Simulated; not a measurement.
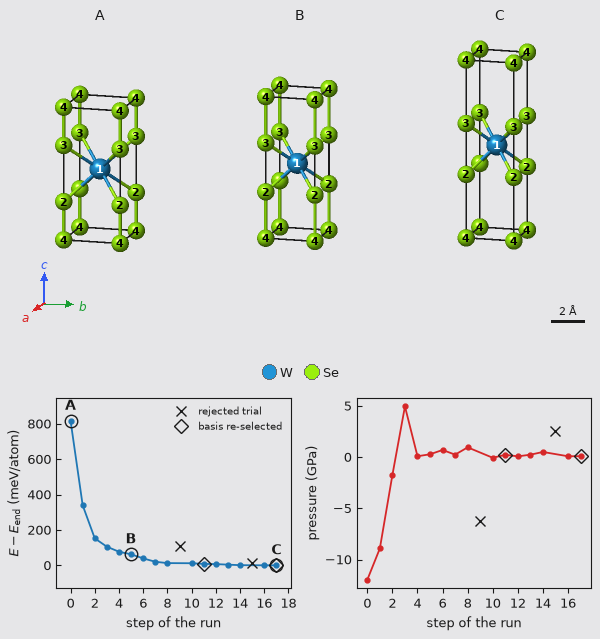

Frames of a relaxation of crystalline WSe3 (a generated structure, set up in P4/mmm) (coarse preliminary run), marked on the history of the run. A ball-and-stick model of the cell of the calculation, seen slightly off an axis.

Method: DFT PBE, scalar-relativistic, plane waves, PAW. Set-up: plane-wave cutoff 420 eV; k-point mesh 6 × 6 × 2; occupations gaussian; smearing width 0.1 eV; no spin polarisation; cell and atoms relaxed; force threshold 0.04 eV/Å; at most 70 steps.

### What happens along the run?

The largest moves relative to the cell, 0.77 Å, are those of Se2 and Se3. Se3 goes along −c. W stays in place. The volume changes by −4.8 %, with a = b 3.577 → 3.014 Å (−15.7 %), c 8.297 → 11.129 Å (+34.1 %). Among the contacts that change: Se2–Se4 2.393 → 3.976 Å, W1–W1 3.577 → 3.014 Å, Se2–Se2 3.577 → 3.014 Å, W1–Se2 3.079 → 2.659 Å. Near contacts open: Se2–Se4 (2.39 → 3.98 Å), Se3–Se4 (2.39 → 3.98 Å). Bond angles that change, for instance: W1–Se2–W1 110.5° → 106.6°. The space group stays P4/mmm (No. 123). The energy falls by 816 meV per atom in 13 accepted moves (17 points after the start). The largest force component goes from 3.2 to 0.0093 eV/Å. Pressure: −11.98 GPa at the start and 0.09 GPa at the end. The line search rejected the trial steps at points 9, 15 of the run, counted from 0. The SCF was repeated twice at an unchanged geometry on a basis and grid sized afresh for the cell, which shifted the energy by 3.8 meV per atom at most. Energy changes below include the shifts from bases selected anew. From step 0 to 5: Se atoms move most (0.35 Å), volume −19.1 %, energy −754 meV per atom. From step 5 to 17: Se atoms move most (0.33 Å), volume +17.7 %, energy −62.2 meV per atom.

Limits of the set-up: the k-point mesh may be coarse for a cell with partly filled bands.

Timing: the PBE cell relaxation behind this (4 atoms in its input) took 72 s on one thread of Arm Neoverse V2, with a peak memory of 0.39 GiB. The command was `dft run input.yaml --threads 1 --pin off --max-ram 2560MiB --backend cpu --events-out ev --progress --plain --runs-dir out`. The host was shared with other jobs. The program was a development build.
